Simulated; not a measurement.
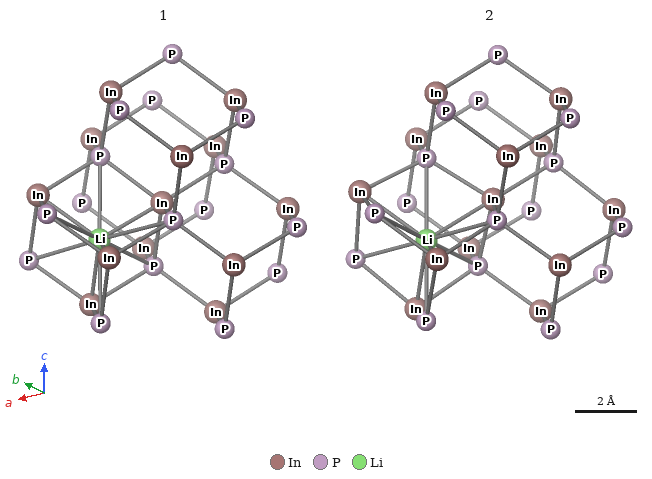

Two geometries of a defect cell of composition In₃₂P₃₂Li, drawn at one scale. One is the start of a relaxation, the other its converged end. The picture is a ball-and-stick view of the atoms within 5.8 Å of the atom that moves most (axes of the cell of the calculation (origin shifted)), seen from a free direction.

Level of theory: DFT, PBEsol, PAW, plane waves. Settings: plane-wave cutoff 420 eV; k-point mesh 1 × 1 × 1; mesh shifted by (0.25, 0.25, 0.25); collinear spin; atoms relaxed in a fixed cell; force threshold 0.03 eV/Å; at most 80 steps.

Which geometry has the lower energy?

Structure 2 is the relaxed one. The largest move is that of an In atom, 0.20 Å along [−1 −1 1]. By element the largest moves are In 0.20 Å, P 0.12 Å, Li 0.05 Å. The lattice vectors keep their values. Among the contacts that change: In–Li 2.509 → 2.730 Å, In–Li 2.530 → 2.720 Å, In–Li 2.574 → 2.720 Å, Li–P 3.018 → 2.886 Å. Among the angles between lasting bonds that change: In–P–In 107.1° → 118.7°, In–P–In 108.1° → 118.8°, In–P–In 108.3° → 118.4°. After 3 geometry steps the energy has fallen by 0.853 eV per cell of the calculation. The largest force component goes from 1 to 0.0098 eV/Å.

The PBEsol relaxation behind this (65 atoms in its input) took 11 s (wall time) on one NVIDIA GB300 GPU, with 8 threads of Arm Neoverse V2. Launch command: `dft run in.yaml --threads 8 --pin off --max-ram 118750MiB --runs-dir r --events-out ev --progress --plain --backend cuda --devices 0,`. The host was shared with other jobs. The program was a development build.
